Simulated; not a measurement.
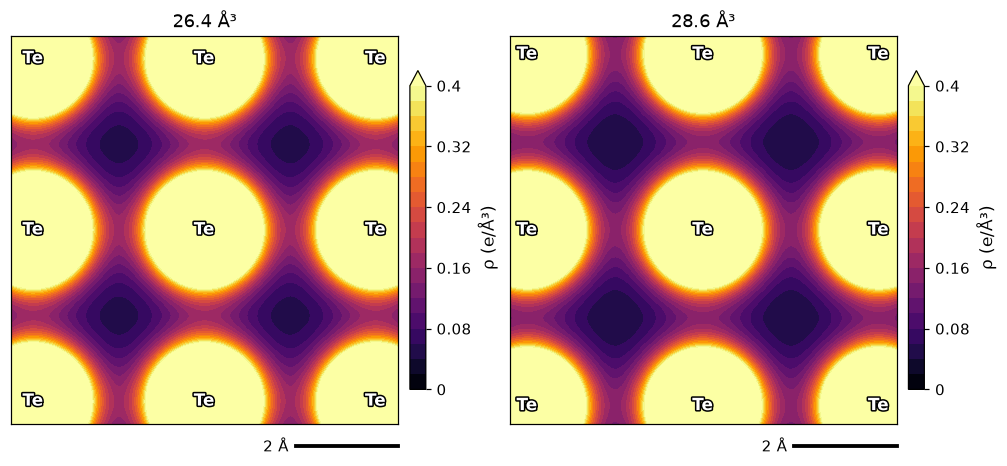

Te. The valence electron density of cells scaled evenly to different volumes (given per atom above each panel), on the (101) plane of each (indices in the axes of the cell below), at one length scale and on one colour scale.

A generated structure, not necessarily the stable one.

Computed with DFT, LDA (PW92), plane waves (420 eV) with PAW, scalar-relativistic.

Core electrons are frozen (PAW), and the valence fields are smoothed inside the atomic spheres.

The largest cell:

```
Te
1.0
     0.00000    2.42590    2.42590
     2.42590    0.00000    2.42590
     2.42590    2.42590    0.00000
Te
1
Cartesian
  0.0000 0.0000 0.0000
```

| volume (Å³/atom) | Te–Te contact in the plane (Å) | ρ at its midpoint (e/Å³) | pressure (GPa) | 
| --- | --- | --- | --- |
| 26.44 | 3.344 | 0.173 | −0.1 | 
| 27.50 | 3.388 | ? | ? | 
| 28.55 | 3.431 | 0.151 | −4.4 | 

**What values belong in the row with question marks?**

Over the known rows ln ρ falls by 1.56 per Å of Te–Te distance (the line through the two), which gives 0.161 e/Å³ at 3.388 Å; the calculation gives 0.161 e/Å³. For the pressure, a straight line in volume between the neighbouring rows gives −2.3 GPa; the calculation gives −2.5.

Cost: 3 timed runs behind this took 2.5 to 2.7 s of wall time each, on 2 threads (processor not recorded). The program was a development build.
